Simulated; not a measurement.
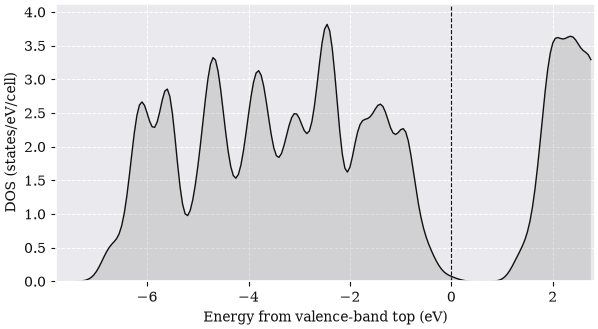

Density of states. Energies are counted from the top of the valence band. The curve is built from the levels of the k mesh with Gaussians 0.4 eV wide, which also blur the band edges.

System: MoSe2, space group R3m (No. 160), 3 atoms in the cell, 3R (MoS2) bulk type, hydrostatic strain +1.1%.

```
Mo Se
1.0
     1.67285    0.96582    6.60695
    -1.67285    0.96582    6.60695
     0.00000   -1.93164    6.60695
Mo Se
1 2
Cartesian
  0.0000 0.0000 -0.0003
  0.0000 0.0000 8.2525
  0.0000 0.0000 4.9617
```

DFT, HSE06, plane waves, PAW, no spin polarisation, 6×6×6 k mesh, 420 eV cutoff.

Question: Metal or insulator, going by the density of states?

Answer: There is a gap; over the k points computed it is 1.34 eV (indirect; the smallest direct gap is 1.77 eV).

Question: How wide is the upper valence band?

Answer: The upper group of valence states starts about 7.0 eV under the valence-band top, with a gap beneath it; it holds about 14 electrons a cell.

The atoms aren't at rest in this cell (largest force 0.3 eV/Å), so the relaxed material can differ.

The HSE06 single point behind this (3 atoms in its input) took 2.6 min on 4 threads (processor not recorded). The program was a development build.
